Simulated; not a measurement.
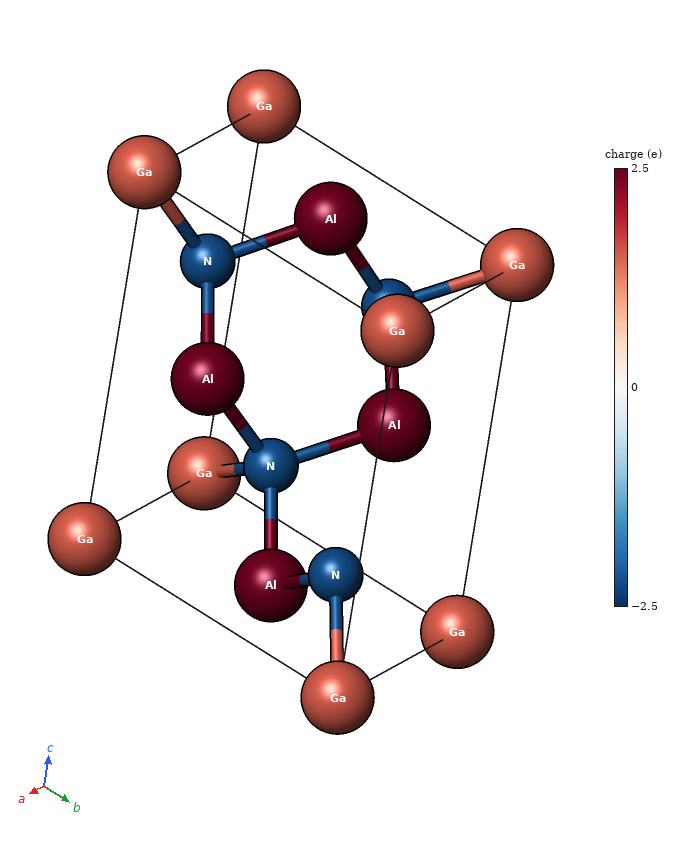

Ball-and-stick representation of a periodic structure, projected slightly off an axis. The parallelepiped is the cell (the run's own, in a reduced setting). The atoms of this Al₃GaN₄ cell are coloured by their Bader charge.

Level of theory and settings: unnamed code, DFT PBE, scalar-relativistic, plane waves, PAW, plane waves up to 420 eV, k-points about 0.25 Å⁻¹ apart, Gaussian smearing of 0.02 eV, no spin polarisation.

Question: Describe the charge distribution among the elements.

Answer: Most positive: Al; most negative: N. Charges: about Al +2.4 e; Ga +1.5 e; N -2.2 e.

The initial geometry was a structure type filled with these elements by a generator (whether the compound takes this form wasn't checked). Earlier steps of the study may have refined or changed the cell and positions. It went into a calculation with the program.

Run time: the PBE single point behind this (8 atoms in its input) took 3.5 min of wall time on one thread of Intel Xeon at 2.7 GHz, with a peak memory of 0.63 GiB. The host was shared, and the program was a development build.
